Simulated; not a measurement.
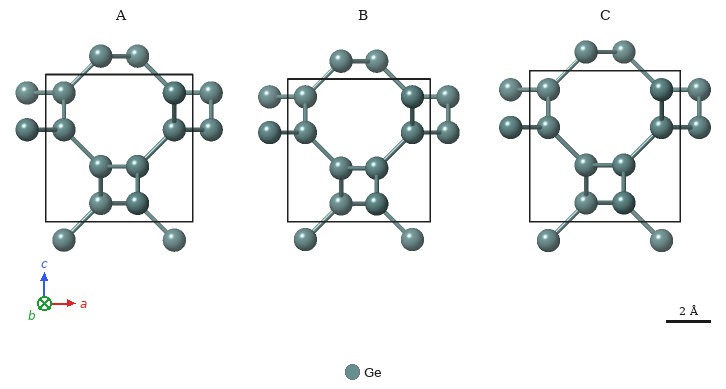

3 geometries from one relaxation of solid Ge (a generated structure, set up in I4_132) (coarse preliminary run), in shuffled order. A ball-and-stick model of the conventional cell (2 times the calculation's cell), seen along the b axis. Lengths and directions refer to the drawn axes.

Method: DFT PBE, scalar-relativistic, plane waves, PAW. Set-up: plane-wave cutoff 420 eV; k-point mesh 4 × 4 × 4; occupations gaussian; smearing width 0.1 eV; no spin polarisation; cell and atoms relaxed; force threshold 0.04 eV/Å; at most 70 steps.

Put them in the order of the run, from the start to the converged end.

Answer. B, A, C. They are steps 0, 1, 4, at +0.413 eV per cell of the calculation, +81.0 meV per cell of the calculation relative to the last. No atom moves by more than 0.005 Å relative to the cell. The drawn cell changes as follows: a = b = c 6.517 → 6.890 Å (+5.7 %); the volume changes by +18.2 %. Among the contacts that change: Ge–Ge 2.304 → 2.436 Å. The space group stays I4_132 (No. 214). After 3 accepted moves (4 points after the start) the energy has fallen by 0.413 eV per cell of the calculation. All forces vanish by symmetry, so only the cell relaxes. Pressure: 6.04 GPa at the start and 0.15 GPa at the end. The SCF was repeated once at an unchanged geometry on a basis and grid sized afresh for the cell, which shifted the energy by 6.5 meV per cell of the calculation at most. Cost: 11 s on 1 thread of Intel(R) Xeon(R) 6975P-C (Granite Rapids), on a shared host, peak memory 0.41 GiB.
